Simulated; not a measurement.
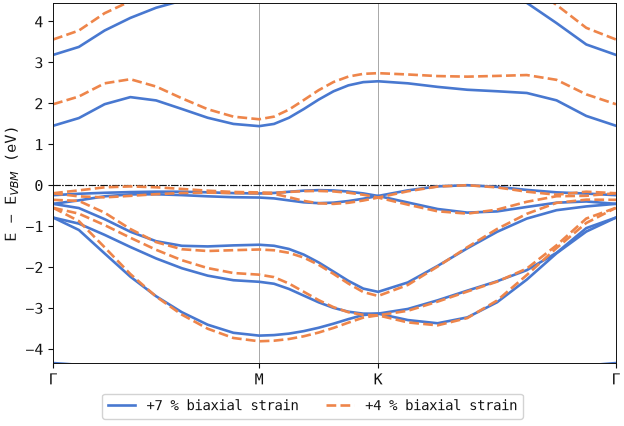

Band structures of SnS$_{2}$ (slab), 3 atoms in the cell, in two conditions, on a common k axis. Each is counted from its own valence-band top. Method: DFT PBE+D3(BJ), scalar-relativistic, plane waves, PAW, no spin polarisation.

### What does the change do to the gap?

With +7 % biaxial strain the gap along the path is 1.44 eV, indirect; with +4 % biaxial strain the gap along the path is 1.61 eV, indirect. The change is 0.17 eV from the first to the second.

Run times: of two timed runs behind this (PBE+D3(BJ) relaxation), the shorter needed 39 s of wall time and the longer 46 s, on one thread of Arm Neoverse V2. Shared hosts; development build.
